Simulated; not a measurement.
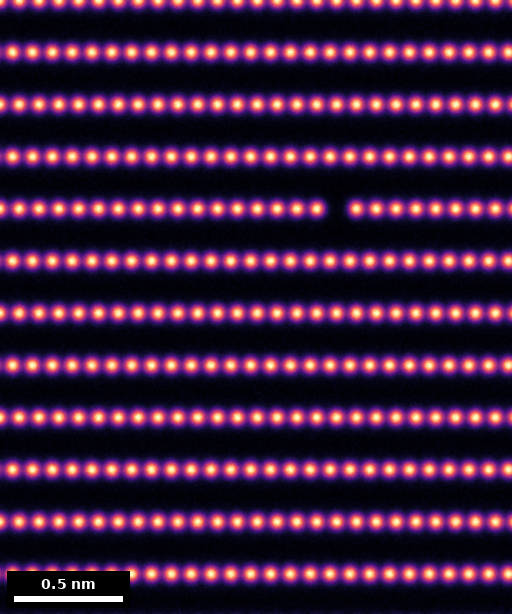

Dark-field STEM-like image of Pt (P6_3/mmc, No. 194) along [310]. The image is simulated as a sum over atoms of Z^1.7, blurred by a 0.52 Å probe (no channelling). The probe carries 15 % of its weight in a tail 2.5 times as wide. The display is stretched by a gamma of 0.8; percentages refer to the linear signal. Shot noise was added.

The sample is 1 repeat (7.4 Å) thick. One point defect was put into the perfect crystal, without relaxing the atoms around it. Brightness is counted from the darkest point of the image. Host structure: coordinates from a relaxation with DFT, RPBE, plane waves (420 eV) with PAW, scalar-relativistic; the starting structure was generated, so it need not be a known form of this composition.

### Where is the defect (in Å from the left and the top edge), and what does its contrast suggest?

At about 15 Å from the left and 10 Å from the top. The column has all but vanished there, which points to a vacancy or a much lighter atom. The column holds 1 atom (Pt) through the sample, and one Pt atom is missing, so its peak vanishes.

The RPBE relaxation behind this (2 atoms in its input) took 9.8 s of wall time on 2 threads (processor not recorded). The program was a development build.
